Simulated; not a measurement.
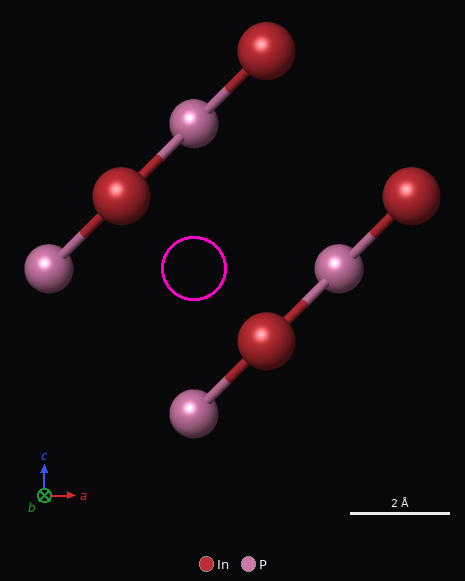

Perfect InP. Style: ball-and-stick. Shown: the atoms within 4.6 Å of one point, in a slice 3.4 Å thick across the line of sight, along the b axis.

Method: DFT, PBEsol, PAW, plane waves. (plane-wave cutoff 420 eV; k-point mesh 1 × 1 × 1; mesh shifted by (0.25, 0.25, 0.25); no spin polarisation) Fermi-Dirac smearing of 0.01 eV. A uniform background neutralises the charged cell. The axes drawn are those of the host's conventional cell.

An extra copper atom is put between the host's atoms (an interstitial) at the ringed place, in charge state +1. The supercell has 64 sites, and the atoms are relaxed at the host's cell.

How do the neighbours respond?

The Cu atom starts with 4 In at 2.54 to 2.55 Å, 6 P at 2.94 Å around its place and ends with 3 P at 2.37 to 2.38 Å, 3 In at 2.75 to 2.76 Å. Of the host's atoms, an indium atom moves furthest from its site, by 0.14 Å. The Cu atom itself moves 1.88 Å from where it was put.

The relaxed defect, seen from the same direction:

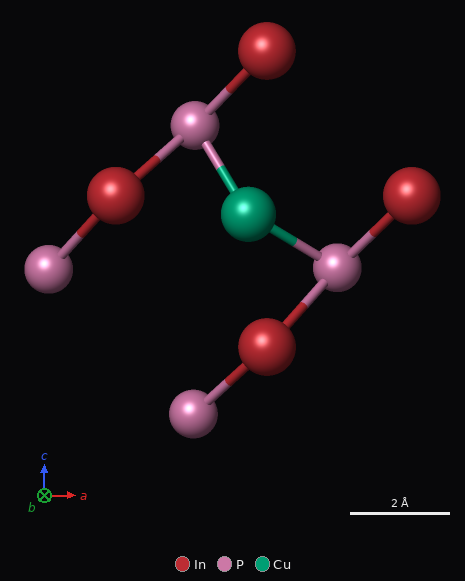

Limits of the set-up: the cell is charged, on a uniform background, and energies carry no finite-size correction.

Cost: the PBEsol relaxation behind this (65 atoms in its input) took 14 s on one NVIDIA GB200 GPU, with 8 threads of Arm Neoverse V2. Launch command: `dft run in.yaml --threads 8 --pin off --max-ram 118750MiB --runs-dir r --events-out ev --progress --plain --backend cuda --devices 0, --max-vram 170GiB`. The machine was shared, and the program was a development build.
